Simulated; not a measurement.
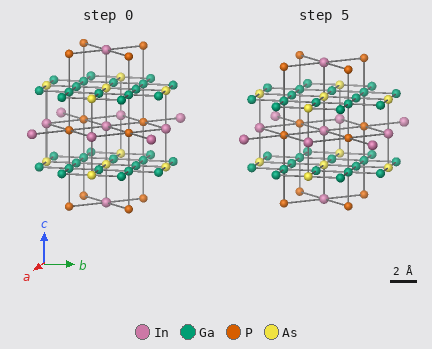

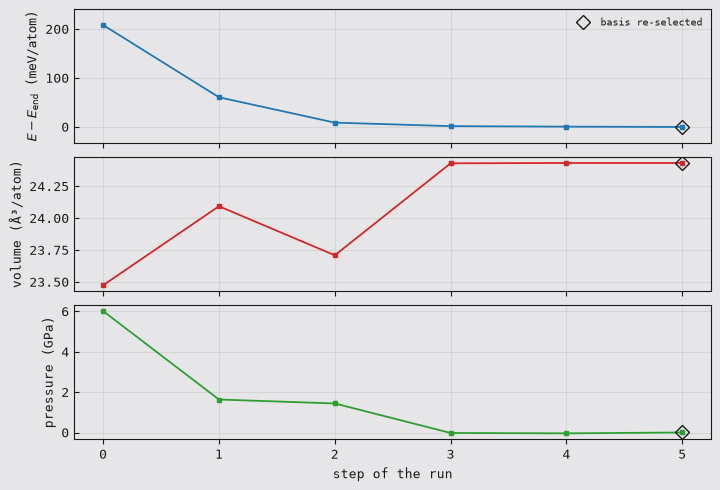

First and last geometry of a relaxation of a crystal of InGa3AsP (a generated structure, set up in P4/mmm) (coarse preliminary run), with the history of the run. The picture is a ball-and-stick view of the cell of the calculation, seen slightly off an axis.

Method: DFT PBE, scalar-relativistic, plane waves, PAW. Set-up: plane-wave cutoff 420 eV; k-point mesh 4 × 4 × 4; occupations gaussian; smearing width 0.1 eV; no spin polarisation; cell and atoms relaxed; force threshold 0.04 eV/Å; at most 70 steps.

> Did the run converge, and what did it change?

It converged. No atom moves by more than 0.005 Å relative to the cell. The volume changes by +4.1 %, with a = b 4.812 → 5.191 Å (+7.9 %), c 6.083 → 5.440 Å (−10.6 %). Among the contacts that change: As–In 3.042 → 2.720 Å, Ga–P 3.042 → 2.720 Å, In–P 3.402 → 3.671 Å, Ga–Ga 2.406 → 2.595 Å. The space group stays P4/mmm (No. 123). After 4 accepted moves (5 points after the start) the energy has fallen by 208 meV per atom. All forces vanish by symmetry, so only the cell relaxes. The pressure goes from 6.02 to 0.01 GPa. At 1 point the geometry stayed and the basis and grid were re-selected for the new cell (energy shift of 0.6 meV per atom at most each time).

| step | E − E(0), meV/atom | pressure, GPa | volume, Å³/atom | note |
| --- | --- | --- | --- | --- |
| 0 | 0.00 | 6.02 | 23.474 |  |
| 1 | -147.54 | 1.64 | 24.093 |  |
| 2 | -199.36 | 1.44 | 23.709 |  |
| 3 | -206.54 | -0.02 | 24.430 |  |
| 4 | -207.59 | -0.04 | 24.433 |  |
| 5 | -208.19 | 0.01 | 24.433 | same geometry, new basis |

The PBE cell relaxation behind this (6 atoms in its input) took 1.9 min of wall time on one thread of Intel Xeon at 2.5 GHz (Skylake/Cascade Lake), with a peak memory of 0.51 GiB. Command: `dft run input.yaml --threads 1 --pin off --max-ram 2560MiB --backend cpu --events-out ev --progress --plain --runs-dir out`. The host was shared, so the time is rough. The program was a development build.
